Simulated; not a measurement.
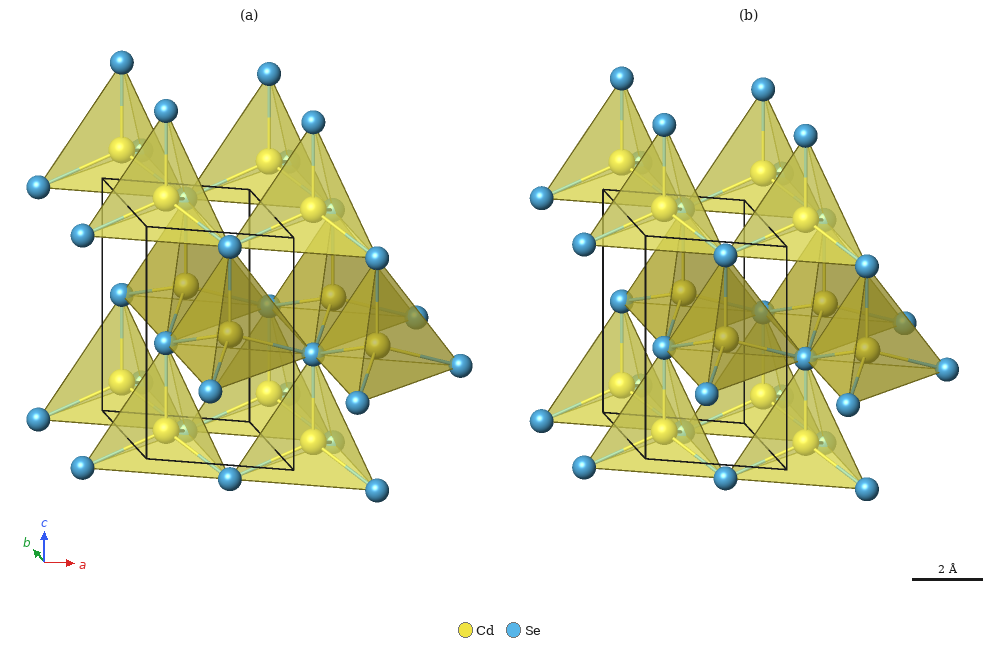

Left: crystalline CdSe (built on the wurtzite type) at its r2SCAN-relaxed geometry. Right: the same structure after one change, at the same scale. Style: polyhedral. Shown: the cell of the calculation, repeated 2 × 2 × 1 with one cell outlined, from a free direction.

Computed with DFT, r2SCAN with spin-orbit coupling, plane waves, PAW. Set-up: plane-wave cutoff 500 eV; k-point mesh 12 × 12 × 4; occupations fermi dirac; smearing width 0.02 eV; spin-orbit.

**What distinguishes the right structure from the left one?**

All lengths are scaled by −4.0 % (volume −11.5 %). The atoms were relaxed with r2SCAN under that strain, and this is a single point on that geometry.

**And its effect?**

Near-neighbour distances before and after: Cd–Se 2.657 → 2.550 Å. The space group stays P6_3mc (No. 186). It costs 76.0 meV per atom. Pressure: 0.0 GPa before, 8.2 GPa after. The principal stresses (compression positive) are 8.4 GPa along c and 8.2 GPa across it. The forces stay under 0.01 eV/Å. The band gap: 0.99 eV before, 1.28 eV after.

Time and hardware: of two timed runs behind this (inputs of 4 atoms), the shorter took 14 s of wall time and the longer 16 s, on one NVIDIA H100 GPU, with 2 threads of AMD EPYC 7R13 (Zen 3). The hosts were shared with other jobs. The program was a development build.
